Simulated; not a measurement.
# Two runs on Ni

System: Ni (slab, 2 atoms in the cell).
Method of run A: DFT, LDA, all-electron PAW with datasets made for the crystal, scalar-relativistic, spin-polarised.

Text and figures count atoms from 1; the logs count them from 0 in places.

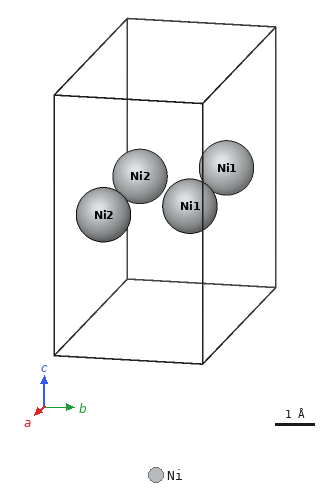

The structure (spheres-only view of the 2 × 1 repeat of the cell, with the vacuum cut short, seen slightly off an axis; atoms are numbered from 1 in the order of the input). An atom can appear more than once, as a periodic image.

### Input file, run A
```yaml
crystal:
  lattice:
    - [4.1896131353, 0.0, 0.0]
    - [0.0, 3.9714353433, 0.0]
    - [0.0, 0.0, 16.0]
  atoms:
    - { symbol: Ni, position: [0.333333333, 0.75, 0.5], spin: 1.0 }
    - { symbol: Ni, position: [0.666666667, 0.25, 0.5], spin: 1.0 }
magnetization:
  spin_polarized: true
kpoints:
  mp_grid: { grid: [9, 9, 1] }
scf:
  occupations: { method: fermi_dirac, width: 0.05 }
hamiltonian:
  xc: lda
  pseudopotentials: { kind: all_electron, datasets: crystal }
output:
  forces: true
  stress: true
  eigenvalues: true
efield:
  axis: 3
  amplitude: 0
  dipole_correction: true
```

Command:
```bash
dft run input.yaml --threads 2 --pin off --max-ram 6144MiB --backend cpu --events-out ev --progress --plain --runs-dir out
```

Hardware: 2 threads of Arm Neoverse V2, 24 GiB of memory available, shared host.

### Output, shortened to warnings, some set-up lines, iterations and results (run A)
```
Basis set: ecut = 300 eV, 3125 PW (Γ)
Symmetry: 4 space group operations
k-points: 25 of 81
Initial density: read from a saved state, or passed on in memory by an earlier SCF of this step, an earlier step, the calling program or the single point that the run made first
[...]
SCF iter   1: F=—  HF=-82626.852324 eV  |F-HF|=—  |Δ(HF+E_count)|=         —  Δρ=2.63e-3 (↑2.63e-3 ↓1.51e-3)  dr2=9.10e-3  dr2_m=3.23e-3  M=1.914 μB ∫|m|=2.080 μB  β_m=1.20  …
SCF iter   2: F=—  HF=-82626.819351 eV  |F-HF|=—  |Δ(HF+E_count)|=   3.30e-2  Δρ=7.09e-3 (↑2.64e-3 ↓7.09e-3)  dr2=1.75e-1  dr2_m=1.45e-2  M=2.058 μB ∫|m|=2.222 μB  β_m=0.31  …
SCF iter   3: F=—  HF=-82626.808651 eV  |F-HF|=—  |Δ(HF+E_count)|=   1.07e-2  Δρ=5.16e-3 (↑2.49e-3 ↓5.16e-3)  dr2=1.17e-1  dr2_m=5.34e-3  M=2.044 μB ∫|m|=2.210 μB  β_m=0.53  …
SCF iter   4: F=—  HF=-82626.790931 eV  |F-HF|=—  |Δ(HF+E_count)|=   1.77e-2  Δρ=1.58e-3 (↑1.58e-3 ↓6.37e-4)  dr2=1.13e-2  dr2_m=9.07e-4  M=1.978 μB ∫|m|=2.154 μB  β_m=0.71  …
SCF iter   5: F=—  HF=-82626.794353 eV  |F-HF|=—  |Δ(HF+E_count)|=   3.42e-3  Δρ=4.93e-4 (↑4.93e-4 ↓4.78e-4)  dr2=1.26e-3  dr2_m=2.23e-4  M=1.956 μB ∫|m|=2.131 μB  β_m=0.71  …
SCF iter   6: F=—  HF=-82626.794232 eV  |F-HF|=—  |Δ(HF+E_count)|=   1.21e-4  Δρ=1.34e-4 (↑3.14e-5 ↓1.34e-4)  dr2=4.84e-5  dr2_m=1.21e-5  M=1.938 μB ∫|m|=2.113 μB  β_m=0.85  …
SCF iter   7: F=—  HF=-82626.794260 eV  |F-HF|=—  |Δ(HF+E_count)|=   2.72e-5  Δρ=6.99e-5 (↑1.37e-5 ↓6.99e-5)  dr2=1.31e-5  dr2_m=2.30e-6  M=1.939 μB ∫|m|=2.112 μB  β_m=0.76  …
SCF iter   8: F=—  HF=-82626.794258 eV  |F-HF|=—  |Δ(HF+E_count)|=   1.31e-6  Δρ=3.15e-5 (↑1.32e-5 ↓3.15e-5)  dr2=4.86e-6  dr2_m=2.90e-7  M=1.939 μB ∫|m|=2.112 μB  β_m=0.67  …
SCF iter   9: F=—  HF=-82626.794258 eV  |F-HF|=—  |Δ(HF+E_count)|=   3.11e-7  Δρ=1.01e-5 (↑6.08e-6 ↓1.01e-5)  dr2=7.12e-7  dr2_m=2.01e-8  M=1.939 μB ∫|m|=2.112 μB  β_m=0.63  …
SCF iter  10: F=-82626.794258 eV  HF=-82626.794258 eV  |F-HF|=4.45e-8  |Δ(HF+E_count)|=   8.63e-9  Δρ=1.64e-6 (↑5.10e-7 ↓1.64e-6)  dr2=3.16e-9  dr2_m=2.05e-9  M=1.939 μB …
SCF 1 converged in 10 iterations: F = -82626.794257 eV  dr2 = 3.16e-9
  Residual-converged pass: ⟨swp⟩=4.0  Hψ=3091  notcnv=0  max |occ|·‖R‖ = 5.2e-6 eV (tolerance 5.3e-6 eV)  dr2=3.15e-9  dr2_m=2.10e-9  dr2_onsite=1.24e-8  max |Δocc| = 2.0e-9
SCF converged after 10 iterations
Magnetization: 1.9393 μB (18.9697 up, 17.0303 down)
Absolute magnetization: 2.1120 μB (∫|ρ↑−ρ↓|)
Spin contamination: 0.0204 ħ² per cell (⟨S²⟩ above its minimum at these occupations)
Per-site moments (μB) at R_I (Å): [(0.9961985573453679, 1.0013977864405434), (0.9961985573453679, 1.0013977864405434)]
Free energy (F): -82626.794257 eV
Harris-Foulkes:  -82626.794257 eV  (|F-HF|=4.45e-8)
Internal energy: -82626.718843 eV  (E = F + TS)
E sigma→0 (E₀):  -82626.756550 eV
Entropy (-TS):   -0.075413 eV (-37.707 meV/atom)
Past the cutoff: the bands carry plane waves up to 1.75 times it, of which those up to 1.5 times it add -0.000737 eV an atom, each by itself; the spheres take 0.001055 eV an atom off the energy for waves past 1.75 times it
By the cutoff:   a pressure is off by up to 0.006 GPa (1.2 times the spheres' own share and the shells' term, over an atom's volume, and 0.004 GPa: a bound that held against runs at twice the plane waves)
Past the cutoffs: a stress includes 0.0017 GPa for waves and charges beyond them, in addition to the slope of what the spheres take
In the spheres:  the bands' charges fall short by 6.4e-7 e at most (sound up to 1e-3)
Fermi energy:    -3.273254 eV
Dipole field:    D = 0.000000 V/Å  (p = 0.000000 e·Å, saw-weighted, corrected)
Work function:   Φ+ = 5.2836 eV   Φ− = 5.2836 eV
Levels:          The Fermi level and band energies are counted from a zero that moves with the ramp; work functions are not
--- Per-component energies (eV) ---
  E_band       = -1298.527714
  E_kinetic    = 233.191734
  E_local      = -21620.099022  (includes V_loc(G=0)·N_el)
  E_nonlocal   = -1530.977545
  E_hartree    = 10503.547239
  E_xc         = -64.176307
  E_vxc        = -83.729404  (∫ρ·V_xc dr)
  E_paw        = -85077.224614  (= ΣΔE_a)
  E_vpaw       = -11003.755495  (= ΣTr[D̂ρ^β])
  E_efield     = 0.000000  (sawtooth field / dipole correction)
  E_vefield    = 0.000000  (∫n·V_field dr)
  E_ewald      = 3229.267891
  E_smearing   = -0.075413  (= −TS)
  E_closure    = 11699.751782  (closes the sum)
  Σ components = -82626.794257   (vs F -82626.794257, Δ=0.00e0)
  The terms above E_closure are by the made datasets' own strengths, without shells solved beside the bands.
--- Forces (eV/Å), atoms counted from 1 ---
  atom   1  Ni     1.06088213     0.00000000    -0.00000001
  atom   2  Ni    -1.06088213     0.00000000    -0.00000001
  max |Σ_I F_I| component: 1.30e-8 eV/Å
--- Stress (GPa, compression-positive) ---
       -3.279048       0.000000       0.000000
[...]
```

Run B used a changed input.

### The two runs side by side

| quantity | run A | run B |
| --- | --- | --- |
| outcome | converged | converged |
| free energy per atom (eV) | −41313.3971 | −41313.3992 |
| energy per atom, smearing taken to zero (eV) | −41313.3783 | −41313.3810 |
| net moment of the cell (μB) | 1.94 | 2.08 |
| absolute moment of the cell (μB) | 2.11 | 2.18 |
| largest force (eV/Å) | 1.061 | 1.030 |
| SCF iterations | 10 | 10 |
| irreducible k-points | 25 | 16 |
| plane waves at Γ | 3125 | 3125 |
| wall time (shared host) | 44 s | 27 s |

Which change of the input explains these differences?

The change (lines with − go, lines with + come):
```diff
-  mp_grid: { grid: [9, 9, 1] }
+  mp_grid: { grid: [6, 6, 1] }
```

The free energy of run B is 2.0 meV per atom lower, which measures how much it depends on this numerical setting. The net moment of the cell goes from 1.94 to 2.08 μB. The largest force goes from 1.061 to 1.030 eV/Å. The number of SCF iterations is the same. The irreducible k-points go from 25 to 16. On the same kind of shared host run B took about 0.62 times as long.

### Output, shortened to warnings, some set-up lines, iterations and results (run B)
```
Basis set: ecut = 300 eV, 3125 PW (Γ)
Symmetry: 4 space group operations
k-points: 16 of 36
Initial density: read from a saved state, or passed on in memory by an earlier SCF of this step, an earlier step, the calling program or the single point that the run made first
[...]
SCF iter   1: F=—  HF=-82626.858100 eV  |F-HF|=—  |Δ(HF+E_count)|=         —  Δρ=2.68e-3 (↑2.68e-3 ↓1.46e-3)  dr2=9.06e-3  dr2_m=2.95e-3  M=2.060 μB ∫|m|=2.154 μB  β_m=1.20  …
SCF iter   2: F=—  HF=-82626.822819 eV  |F-HF|=—  |Δ(HF+E_count)|=   3.53e-2  Δρ=6.25e-3 (↑2.88e-3 ↓6.25e-3)  dr2=1.54e-1  dr2_m=8.08e-3  M=2.153 μB ∫|m|=2.269 μB  β_m=0.31  …
SCF iter   3: F=—  HF=-82626.811463 eV  |F-HF|=—  |Δ(HF+E_count)|=   1.14e-2  Δρ=4.52e-3 (↑2.57e-3 ↓4.52e-3)  dr2=1.01e-1  dr2_m=2.84e-3  M=2.147 μB ∫|m|=2.260 μB  β_m=0.55  …
SCF iter   4: F=—  HF=-82626.794828 eV  |F-HF|=—  |Δ(HF+E_count)|=   1.66e-2  Δρ=1.36e-3 (↑1.36e-3 ↓6.68e-4)  dr2=8.15e-3  dr2_m=8.44e-4  M=2.100 μB ∫|m|=2.212 μB  β_m=0.61  …
SCF iter   5: F=—  HF=-82626.798050 eV  |F-HF|=—  |Δ(HF+E_count)|=   3.22e-3  Δρ=6.68e-4 (↑6.68e-4 ↓2.87e-4)  dr2=1.09e-3  dr2_m=4.60e-4  M=2.088 μB ∫|m|=2.196 μB  β_m=0.61  …
SCF iter   6: F=—  HF=-82626.798288 eV  |F-HF|=—  |Δ(HF+E_count)|=   2.38e-4  Δρ=2.84e-4 (↑2.84e-4 ↓1.30e-4)  dr2=1.39e-4  dr2_m=9.16e-5  M=2.081 μB ∫|m|=2.187 μB  β_m=0.77  …
SCF iter   7: F=—  HF=-82626.798359 eV  |F-HF|=—  |Δ(HF+E_count)|=   7.16e-5  Δρ=9.16e-5 (↑4.61e-5 ↓9.16e-5)  dr2=4.90e-5  dr2_m=1.69e-6  M=2.075 μB ∫|m|=2.179 μB  β_m=0.77  …
SCF iter   8: F=—  HF=-82626.798354 eV  |F-HF|=—  |Δ(HF+E_count)|=   5.74e-6  Δρ=1.32e-5 (↑6.36e-6 ↓1.32e-5)  dr2=7.87e-7  dr2_m=7.43e-8  M=2.076 μB ∫|m|=2.180 μB  β_m=0.70  …
SCF iter   9: F=—  HF=-82626.798354 eV  |F-HF|=—  |Δ(HF+E_count)|=   2.13e-7  Δρ=4.26e-6 (↑2.24e-6 ↓4.26e-6)  dr2=6.71e-8  dr2_m=1.33e-8  M=2.077 μB ∫|m|=2.181 μB  β_m=0.68  …
SCF iter  10: F=-82626.798354 eV  HF=-82626.798354 eV  |F-HF|=7.51e-9  |Δ(HF+E_count)|=   3.67e-8  Δρ=2.52e-6 (↑1.03e-6 ↓2.52e-6)  dr2=2.73e-8  dr2_m=2.52e-9  M=2.077 μB …
SCF 1 converged in 10 iterations: F = -82626.798353 eV  dr2 = 2.73e-8
  Residual-converged pass: ⟨swp⟩=3.2  Hψ=1578  notcnv=0  max |occ|·‖R‖ = 5.3e-6 eV (tolerance 5.3e-6 eV)  dr2=2.67e-8  dr2_m=2.52e-9  dr2_onsite=2.39e-8  max |Δocc| = 1.0e-10
SCF converged after 10 iterations
Magnetization: 2.0765 μB (19.0383 up, 16.9617 down)
Absolute magnetization: 2.1804 μB (∫|ρ↑−ρ↓|)
Spin contamination: 0.0043 ħ² per cell (⟨S²⟩ above its minimum at these occupations)
Per-site moments (μB) at R_I (Å): [(1.0355361592514798, 1.0013977864405434), (1.0355361592514796, 1.0013977864405434)]
Free energy (F): -82626.798353 eV
Harris-Foulkes:  -82626.798353 eV  (|F-HF|=7.51e-9)
Internal energy: -82626.725507 eV  (E = F + TS)
E sigma→0 (E₀):  -82626.761930 eV
Entropy (-TS):   -0.072846 eV (-36.423 meV/atom)
Past the cutoff: the bands carry plane waves up to 1.75 times it, of which those up to 1.5 times it add -0.000746 eV an atom, each by itself; the spheres take 0.001053 eV an atom off the energy for waves past 1.75 times it
By the cutoff:   a pressure is off by up to 0.006 GPa (1.2 times the spheres' own share and the shells' term, over an atom's volume, and 0.004 GPa: a bound that held against runs at twice the plane waves)
Past the cutoffs: a stress includes 0.0017 GPa for waves and charges beyond them, in addition to the slope of what the spheres take
In the spheres:  the bands' charges fall short by 5.9e-7 e at most (sound up to 1e-3)
Fermi energy:    -3.299459 eV
Dipole field:    D = 0.000000 V/Å  (p = 0.000000 e·Å, saw-weighted, corrected)
Work function:   Φ+ = 5.3109 eV   Φ− = 5.3109 eV
Levels:          The Fermi level and band energies are counted from a zero that moves with the ramp; work functions are not
--- Per-component energies (eV) ---
  E_band       = -1300.011441
  E_kinetic    = 232.927967
  E_local      = -21618.042403  (includes V_loc(G=0)·N_el)
  E_nonlocal   = -1531.217130
  E_hartree    = 10501.635646
  E_xc         = -64.256903
  E_vxc        = -83.835051  (∫ρ·V_xc dr)
  E_paw        = -85077.486470  (= ΣΔE_a)
  E_vpaw       = -11003.540139  (= ΣTr[D̂ρ^β])
  E_efield     = 0.000000  (sawtooth field / dipole correction)
  E_vefield    = 0.000000  (∫n·V_field dr)
  E_ewald      = 3229.267891
  E_smearing   = -0.072846  (= −TS)
  E_closure    = 11700.445894  (closes the sum)
  Σ components = -82626.798353   (vs F -82626.798353, Δ=0.00e0)
  The terms above E_closure are by the made datasets' own strengths, without shells solved beside the bands.
--- Forces (eV/Å), atoms counted from 1 ---
  atom   1  Ni     1.02985501     0.00000000    -0.00000008
  atom   2  Ni    -1.02985501     0.00000000    -0.00000008
  max |Σ_I F_I| component: 1.70e-7 eV/Å
--- Stress (GPa, compression-positive) ---
       -3.304380       0.000000       0.000000
[...]
```

For run B: These settings are looser than, or depart from, a standard set-up, so the numbers are not reference values for this system.
